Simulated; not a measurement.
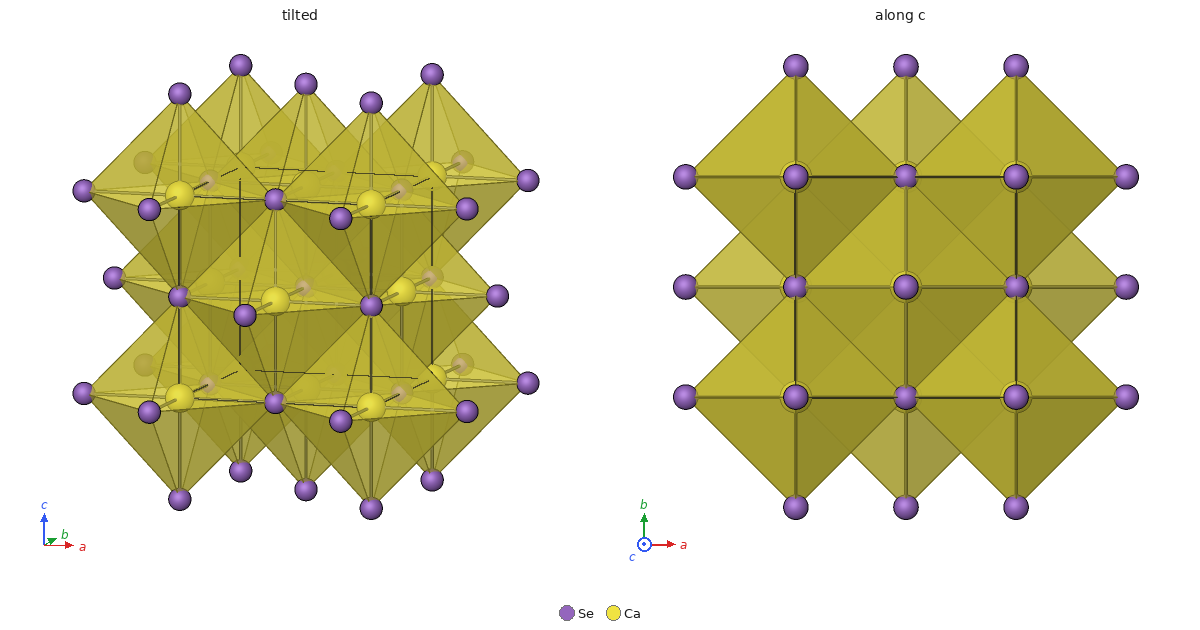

Structure drawing (polyhedral), viewed slightly off an axis and along the c axis. One drawn cell (a repeat of the simulation cell) is outlined, and atoms on its boundary appear in each equivalent place. Some atoms of the next cells are drawn as well.

CaSe, a = 5.935 Å, b = 5.935 Å, c = 6.054 Å, α = 90.00°, β = 90.00°, γ = 90.00°. Strictly the space group is I4/mmm (No. 139, within 0.01 Å). It is a distorted form of a face-centred cubic structure, space group Fm-3m (No. 225) within 0.25 Å: rock salt (NaCl type). The initial geometry was a structure type filled with these elements by a generator (whether the compound takes this form wasn't checked). The cell was then strained or its atoms displaced on purpose. The program was used for an electronic-structure calculation on it.

This one geometry was computed with an electronic-structure code (DFT, plane waves, PAW) at three levels of theory: r2SCAN, HSE06 and PBE. It was relaxed with r2SCAN and then strained.

Q: How does the band gap change with the level of theory?

A: PBE: a gap of 2.10 eV, indirect; r2SCAN: a gap of 2.56 eV, indirect; HSE06: a gap of 3.04 eV, indirect.

Q: Collect the results in a table.

A:
| level | cutoff (eV) | k-mesh of the run's cell | gap (eV) | pressure (GPa) |
| --- | --- | --- | --- | --- |
| r2SCAN | 500 | 8×8×8 | 2.56 | -1.0 |
| HSE06 | 420 | 6×6×6 | 3.04 | -0.8 |
| PBE | 420 | 8×8×8 | 2.10 | -0.3 |

Gaps are taken on the k-mesh, the band path or extra points of each run.

Wall time of the runs with 2 atoms in the input: PBE single point, 4.4 s; r2SCAN single point, 8.5 s; HSE06 single point, 2.9 min. They ran on 4 threads of Intel Xeon at 2.5 GHz (Skylake/Cascade Lake). Launch command: `dft run input.yaml --threads 4 --pin off --max-ram 4608MiB --backend cpu --events-out ev --progress --plain --runs-dir out`. Each time covers all that its run computed. The hosts were shared, and the program was a development build.
